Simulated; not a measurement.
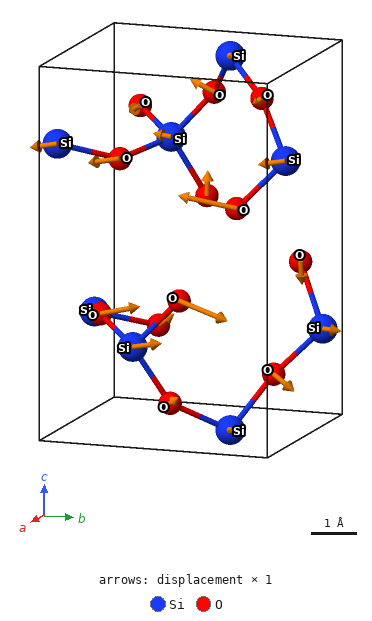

A relaxation of solid Si₅O₁₂ (a generated structure, set up in P1) (coarse preliminary run). The starting structure is drawn; orange arrows show the displacements (the part carried along by the change of the cell is left out), at their true length.

Style: ball-and-stick. Shown: the cell of the calculation, slightly off an axis.

Case: 1 of 6 Si atoms taken out at random.

Method: DFT PBE, scalar-relativistic, plane waves, PAW.

Input
```yaml
crystal:
  lattice:
    - [-2.510131513, 4.3476753142, 0.0]
    - [0.0, 0.0, 5.509585875]
    - [7.530394539, 4.3476753143, 0.0]
  atoms:
    - { symbol: Si, position: [0.2651054614, 0.0009897031, 0.2594188697] }
    - { symbol: Si, position: [0.7572058437, 0.0002035957, 0.7649430558] }
    - { symbol: Si, position: [0.4795425115, 0.6665827904, 0.9983327433] }
    - { symbol: Si, position: [0.7621764177, 0.3315891128, 0.2379002667] }
    - { symbol: Si, position: [0.2593498841, 0.3355445988, 0.7408390394] }
    - { symbol: O, position: [0.2898641145, 0.7945029808, 0.1314189022] }
    - { symbol: O, position: [0.7855087138, 0.7946780993, 0.6318710727] }
    - { symbol: O, position: [0.5539287823, 0.121272244, 0.292742472] }
    - { symbol: O, position: [0.0583200036, 0.1336515557, 0.7919343902] }
    - { symbol: O, position: [0.6663991806, 0.4643454587, 0.0822522826] }
    - { symbol: O, position: [0.1590165052, 0.4588332907, 0.5780516854] }
    - { symbol: O, position: [0.0423982378, 0.2085795518, 0.2066853457] }
    - { symbol: O, position: [0.54939655, 0.2057749661, 0.7106159045] }
    - { symbol: O, position: [0.7824280156, 0.5416614474, 0.3729186015] }
    - { symbol: O, position: [0.2952154708, 0.5355435982, 0.8739486557] }
    - { symbol: O, position: [0.1654720433, 0.871662858, 0.4215604001] }
    - { symbol: O, position: [0.6711655514, 0.8680356433, 0.9161751421] }
  symmetry: { detect: false }
basis:
  ecutwfc: 420
kpoints:
  mp_grid: { grid: [3, 3, 2], shift: [0.0, 0.0, 0.5] }
hamiltonian:
  xc: pbe
scf:
  occupations: { method: gaussian, width: 0.1 }
  lower_state_search: "off"
output:
  forces: true
  stress: true
  eigenvalues: true
relax:
  adjacent_minimum: "off"
  f_tol: 0.04
  max_steps: 50
  cell: { stress_tol: 0.3 }
```

Launched with:
```bash
dft run input.yaml --threads 4 --pin off --max-ram 9216MiB --backend cpu --events-out ev --progress --plain --runs-dir out
```

Question: Atoms of which element are displaced furthest, and by how much?

Answer: Oxygen: up to 1.38 Å, against 0.70 Å for silicon.

Question: What happened in the run?

Answer: The largest moves relative to the cell, 1.38 Å, are those of O7 and O14. O14 goes roughly along [1 3 0]. Largest moves by element: O 1.38 Å, Si 0.70 Å. Cell: a 5.020 → 4.993 Å (−0.5 %), b 5.510 → 4.756 Å (−13.7 %), c 8.695 → 9.735 Å (+12.0 %), α 90.0° → 102.9°. Volume −6.3 %. Some distances before and after: O14–O16 2.680 → 1.513 Å, Si2–O9 1.697 → 1.576 Å, Si2–O7 1.625 → 1.720 Å, Si1–O12 1.664 → 1.577 Å. New near contacts form, among them: O14–O16 (2.68 → 1.51 Å), O7–O11 (2.68 → 1.51 Å). Bond angles that change, for instance: Si2–O9–Si5 147.4° → 164.5°, Si1–O12–Si4 147.5° → 164.5°, O8–Si1–O16 107.1° → 117.1°. The space group (tolerance 0.01 Å) goes from P1 (No. 1) to P2 (No. 3). After 18 accepted moves (22 points after the start) the energy has fallen by 4.151 eV per cell of the calculation. The largest force component goes from 2.9 to 0.013 eV/Å. The pressure goes from 2.56 to 0.04 GPa. The line search rejected the trial step at point 6 of the run, counted from 0. The SCF was repeated 3 times at an unchanged geometry on a basis and grid sized afresh for the cell, which shifted the energy by 82.4 meV per cell of the calculation at most. The run took 55 s on 4 threads of Intel(R) Xeon(R) 6975P-C (Granite Rapids) (shared host), peak memory 0.68 GiB.
